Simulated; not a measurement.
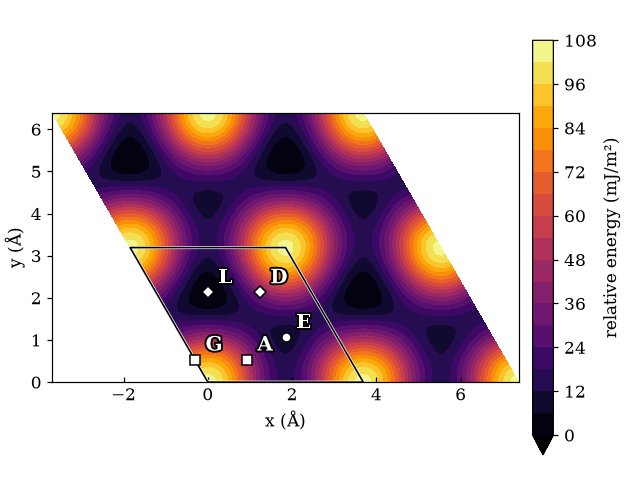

A bilayer of two TiTe₂ sheets of the 1H type, the upper one turned by 180 degrees about the normal (6 atoms in the cell). The upper layer of a bilayer is slid over the lower one; relaxed at each slide: nothing; the origin of the map has Te6 above Te2; the distance between the facing planes is held at 3.73 Å. Places are given modulo a cell vector. The map is drawn in real space over the plane of the slide. The grid has 6 × 6 points; 10 points were computed and 26 follow by symmetry. Energies: mJ/m², counted from the lowest grid point. At a held distance the lowest stacking need not be the one that binds best once the distance relaxes. Theory: DFT PBE+D3(BJ), scalar-relativistic, plane waves, PAW. Settings: cutoff 420 eV, k-mesh 9×9×1, gaussian smearing 0.05 eV, no spin polarisation.

Drawn: filled contours, the outline of one cell of the 2 × 2 shown, lettered points. Between grid points the surface is interpolated.

Question: Is E the lowest point of the computed grid?

Answer: No. E lies 9 mJ/m² above the lowest grid point, which is at (2/6, 4/6) of the cell vectors. It is a local minimum.

Question: Rank the lettered points by energy, lowest first.

Answer: L (0 mJ/m²), E (9 mJ/m²), D (36 mJ/m²), A (49 mJ/m²), G (81 mJ/m²).

Question: What kind of point is each of A, D, E, L: minimum, saddle, maximum or slope?

Answer: A: on a slope; D: on a slope; E: minimum; L: minimum. (In these two coordinates alone; a stationary point may lie a little off the grid point.)

Run time: the run behind this (6 atoms in its input) needed 5.2 min of wall time on one thread of Intel Xeon 6975P-C (Granite Rapids). Launch command: `dft run input.yaml --threads 1 --pin off --max-ram 3072MiB --backend cpu --events-out ev --progress --plain --runs-dir out`. The host was shared, so the time is rough. The program was a development build.
